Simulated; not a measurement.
## Electronic structure of HfSiO4 in real space

Input file:

```
crystal:
  lattice:
    - [5.0321402187, 0.0, 0.0964760926]
    - [0.0, 4.7723069552, 0.0]
    - [-0.7667580942, 0.0, 4.9340114173]
  atoms:
    - { symbol: Hf, position: [0.288779097, 0.4817724937, 0.4730116782] }
    - { symbol: Hf, position: [0.711220903, 0.9817724937, 0.5269883218] }
    - { symbol: Si, position: [0.8006224161, 0.465866967, 0.0592444393] }
    - { symbol: Si, position: [0.1993775839, -0.034133033, 0.9407555607] }
    - { symbol: O, position: [0.4087608717, 0.8086279514, 0.7313880145] }
    - { symbol: O, position: [0.5912391283, 0.3086279514, 0.2686119855] }
    - { symbol: O, position: [0.6139615765, 0.3250031211, 0.7836831674] }
    - { symbol: O, position: [0.3860384235, 0.8250031211, 0.2163168326] }
    - { symbol: O, position: [0.0710886382, 0.248616775, 0.1220964153] }
    - { symbol: O, position: [0.9289113618, 0.748616775, 0.8779035847] }
    - { symbol: O, position: [0.9123077291, 0.6701126917, 0.3479761089] }
    - { symbol: O, position: [0.0876922709, 0.1701126917, 0.6520238911] }
kpoints:
  mp_grid: { grid: [6, 6, 6] }
  band_path:
    path:
      - [0.0, 0.0, 0.0]
      - [4.277369224699e-19, -0.5, -2.566575488984e-34]
      - [0.5, -0.5, 1.981887198257e-18]
      - [0.5, -4.468131210081e-35, 1.981887198257e-18]
      - [0.0, 0.0, 0.0]
      - [0.5, 1.998798456263e-18, -0.5]
      - [0.5, -0.5, -0.5]
      - [4.277369224699e-19, -0.5, -2.566575488984e-34]
      - [2.374489869484e-17, -0.5, -0.5]
      - [2.374489869484e-17, 1.998798456263e-18, -0.5]
      - [0.0, 0.0, 0.0]
    npoints: 10
hamiltonian:
  xc: pbe
scf:
  occupations: { method: fermi_dirac, width: 0.02 }
  n_extra_bands: 7
output:
  forces: true
  stress: true
  eigenvalues: true
  write_density: true
  write_potential: true
  elf: true
  volumetric_format: npy
```

Below, planes, directions and counts refer to the conventional cell (a = 4.99 Å, b = 4.77 Å, c = 5.03 Å, α = 90.00°, β = 97.73°, γ = 90.00°).

Space group P2₁; a cell that goes back to a database of computed crystals (as listed there, or changed since), not necessarily the ambient phase; started from the monoclinic host prototype, which need not be the ambient phase; computed pressure about 7 GPa in this cell.

All numbers below come from an electronic-structure code, DFT, PBE, plane waves, PAW.

In a PAW calculation such maps are meaningful between the atoms, not at the nuclei.

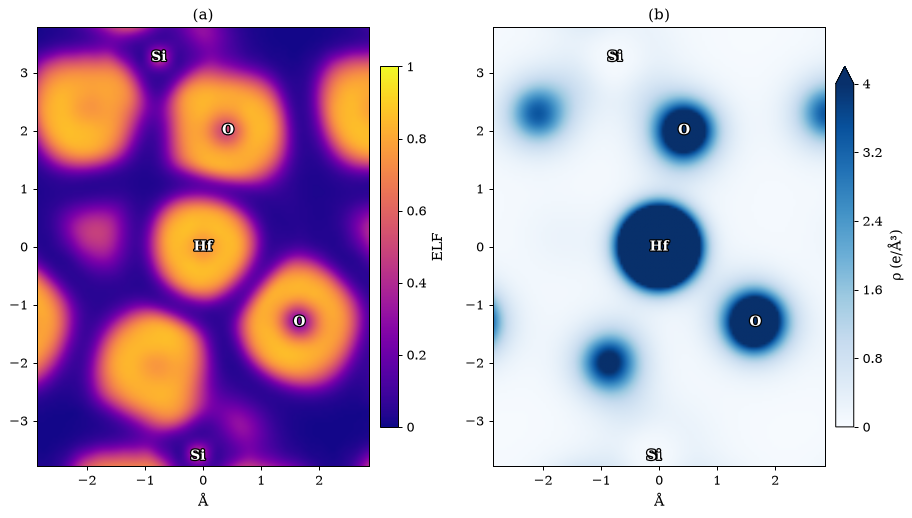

Figure 1. (a) electron localisation function; (b) valence pseudo-density on the (110) plane of the conventional cell.

### What do the fields say about this system?

The section cuts through Hf, Si and O sites. Atoms just off the plane (O, 0.4 Å away) can leave unmarked features too. Hf–O (2.06 Å): ρ is about 0.82 e/Å³ halfway; the ELF peaks at about 0.80 in the valence shell of O, 0.6 Å from its nucleus, and drops to about 0.20 between the two atoms: no localised pair shows between them. Si–O (1.75 Å): the density is about 0.96 e/Å³ at the midpoint; the ELF peaks at about 0.85 between the atoms. Hf–O (2.11 Å): ρ at the midpoint is about 0.71 e/Å³; the ELF peaks at about 0.85 in the valence shell of O, 0.6 Å from its nucleus, and drops to about 0.20 between the two atoms: no localised pair shows between them. Between the atoms the lowest density in this plane is 0.02 e/Å³. The features right at Hf lie inside the PAW spheres, where the map follows smoothed inner orbitals and isn't to be read closely.

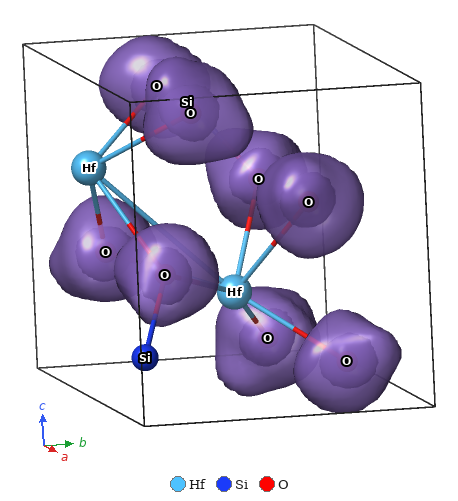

Figure 2. Isosurface of the electron localisation function at 0.75 (purple), seen slightly off an axis. Only the valence region is drawn (cores and ρ < 0.01 e/Å³ removed). Sticks mark near contacts.

### Where are the electrons localised?

At this value the surface marks out eight regions on O in which the atom's valence shell and bonds are merged, counted in one cell of 12 atoms. Regions shared between cells count once. Along the contacts the grid gives the following. Si–O (1.70 Å): the ELF peaks at about 0.85 between the atoms.

### Does the calculation give a band gap?

It is gapped, with a Kohn–Sham gap of 2.8 eV on the k-point mesh, an upper bound to the gap of this method.

The PBE band structure behind this (12 atoms in its input) took 18 s of wall time on one NVIDIA H100 GPU, with 2 threads of AMD EPYC 7R13 (Zen 3). The machine was shared, and the program was a development build.
